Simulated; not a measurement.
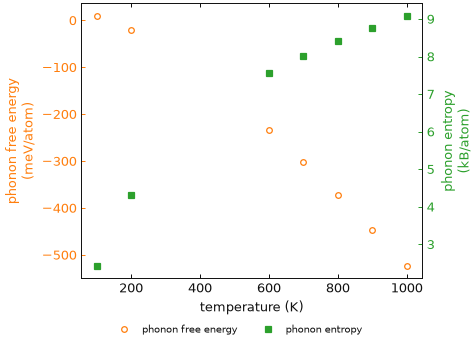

The plot gives the computed phonon free energy and phonon entropy against temperature for CeTe₂, space group P4/nmm (No. 129) (cell built by us, not taken from a database).

Cell as given: a = 4.452 Å, b = 4.452 Å, c = 8.749 Å, α = 90.00°, β = 90.00°, γ = 90.00°; 6 atoms.

Computed with an electronic-structure code: plane-wave density functional theory, PAW datasets, Gaussian smearing 0.15 eV: harmonic lattice thermodynamics at fixed volume from displacements in the supercell given; kB is Boltzmann's constant. Level: PBEsol, no spin polarisation.

PAW set soft_2; wave cutoff 420 eV; k mesh of unit cell 8×8×4; supercell (2, 2, 1).

The points at temperature 300 K, 400 K and 500 K are left out of the plot. What values does the calculation give there?

| temperature (K) | phonon free energy (meV/atom) | phonon entropy (kB/atom) |
| --- | --- | --- |
| 300 | −63 | 5.497 |
| 400 | −114 | 6.347 |
| 500 | −172 | 7.010 |

Limits of the calculation: a metal or a gap under 0.1 eV, low and unstable modes depend on mesh and smearing.

Time and hardware: a run of the PBEsol phonon calculation behind this took 12 min of wall time on 4 threads of Intel Xeon at 2.7 GHz, with a peak memory of 6.3 GiB. The host was shared, and the program was a development build.
